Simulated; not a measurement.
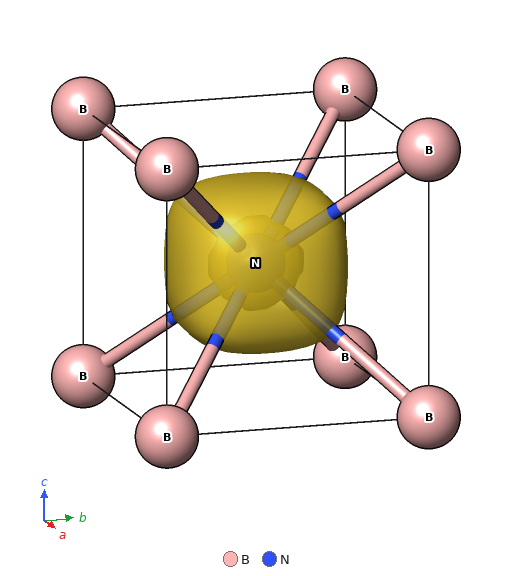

Figure 1: BN. Isosurface of the ELF at 0.65 (yellow), seen slightly off an axis. Only the valence region is drawn (cores and ρ < 0.01 e/Å³ removed). Sticks mark near contacts.

Space group Pm-3m; started from the CsCl prototype, which need not be the ambient phase; computed pressure about 2 GPa in this cell.

These are results of an electronic-structure code, DFT, PBE, plane waves, PAW, not measurements.

Core electrons are frozen (PAW), and the valence fields are smoothed inside the atomic spheres.

Where are the electrons localised?

The surface consists of one region wrapped around N (its valence shell), counted in one cell of 2 atoms. Any copies at cell faces, edges or corners count once.

Values along some short contacts:
B–N (2.00 Å): the ELF peaks at about 0.80 in the valence shell of N, 0.6 Å from its nucleus, and drops to about 0.55 between the two atoms.

The PBE band structure behind this (2 atoms in its input) took 1 s on 2 threads (processor not recorded). Launch command: `dft run input.yaml --threads 2 --pin off --max-ram 2211MiB --backend cpu --events-out ev --progress --plain --runs-dir out`. The program was a development build.
